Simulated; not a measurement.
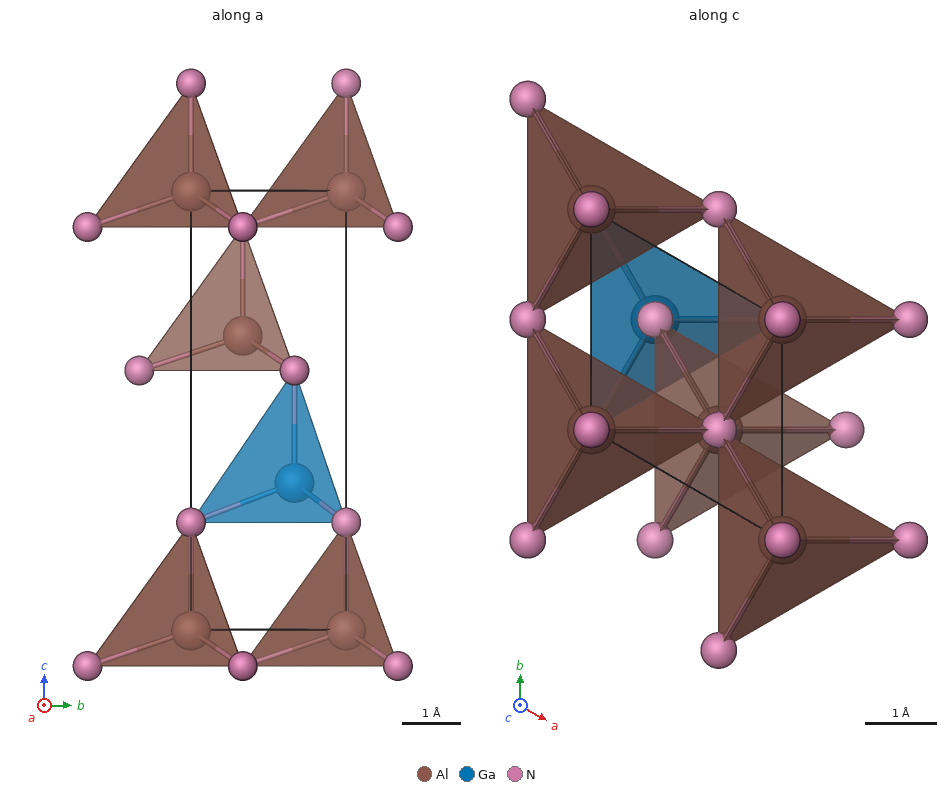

Shown here is a polyhedral view of the crystal, taken along the a axis and along the c axis. The conventional unit cell is drawn as a box. A few atoms beyond the faces are included.

Al$_{2}$GaN$_{3}$, space group P3m1 (No. 156), a = 3.12 Å, b = 3.12 Å, c = 7.64 Å, α = 90.00°, β = 90.00°, γ = 120.00°.

Computational set-up: DFT, r2SCAN, plane waves, PAW, plane waves up to 500 eV, k-grid 12×12×4, Fermi-Dirac smearing of 0.02 eV, no spin polarisation.

How large a gap does the method give, if there is one?

An insulator at this level, with a gap of 3.54 eV, direct.

Starting structure: a structure type filled with these elements by a generator (whether the compound takes this form wasn't checked). What is shown is the relaxed result from the program, DFT, r2SCAN, plane waves, PAW.

The r2SCAN relaxation behind this (6 atoms in its input) took 31 s (wall time) on 4 threads of Arm Neoverse V1, with a peak memory of 0.57 GiB. The host was shared with other jobs. The program was a development build.
